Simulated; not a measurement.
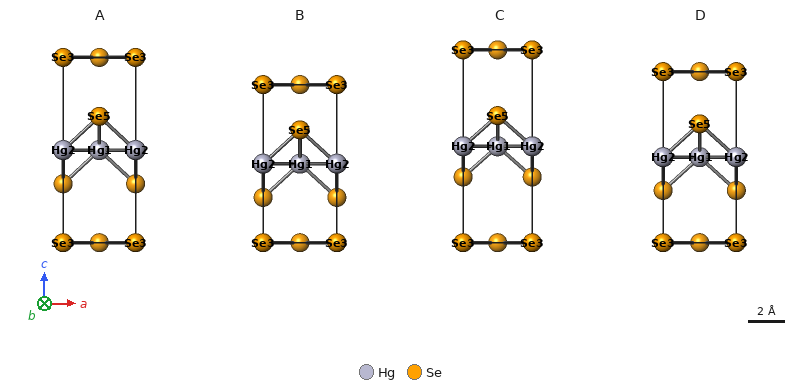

4 geometries from one relaxation of crystalline HgSe2 (a generated structure, set up in P4/nmm) (coarse preliminary run), in shuffled order. Style: ball-and-stick. Shown: the cell of the calculation, along the b axis.

All numbers below come from DFT PBE+D3(BJ), scalar-relativistic, plane waves, PAW. (plane-wave cutoff 420 eV; k-point mesh 4 × 4 × 2; occupations gaussian; smearing width 0.1 eV; no spin polarisation; cell and atoms relaxed; force threshold 0.04 eV/Å; at most 70 steps)

**Order the frames from highest to lowest energy.**

C, A, D, B. They are steps 0, 2, 4, 9, at +225 meV per atom, +27.3 meV per atom, +14.5 meV per atom relative to the last. The largest moves relative to the cell, 0.48 Å, are those of Se atoms. Hg stays in place. The volume changes by −6.6 %, with a = b 3.862 → 4.122 Å (+6.7 %), c 10.778 → 8.838 Å (−18.0 %). Among the contacts that change: Se–Se 4.151 → 3.263 Å, Hg–Se 2.582 → 2.795 Å, Se–Se 2.731 → 2.915 Å, Hg–Hg 2.731 → 2.915 Å. The space group stays P4/nmm (No. 129). After 7 accepted moves (9 points after the start) the energy has fallen by 225 meV per atom. Largest force component: 3.3 eV/Å at the start, 0.023 eV/Å at the end. Pressure: 12.54 GPa at the start and 0.05 GPa at the end. The line search rejected the trial step at point 6 of the run, counted from 0. The SCF was repeated once at an unchanged geometry on a basis and grid sized afresh for the cell, which shifted the energy by 0.1 meV per atom at most. The run took 2.8 min on 1 thread of Intel(R) Xeon(R) Processor @ 2.50GHz (Skylake/Cascade Lake), on a shared host, peak memory 0.49 GiB.

Limits of the set-up: the k-point mesh may be coarse for a cell with partly filled bands.
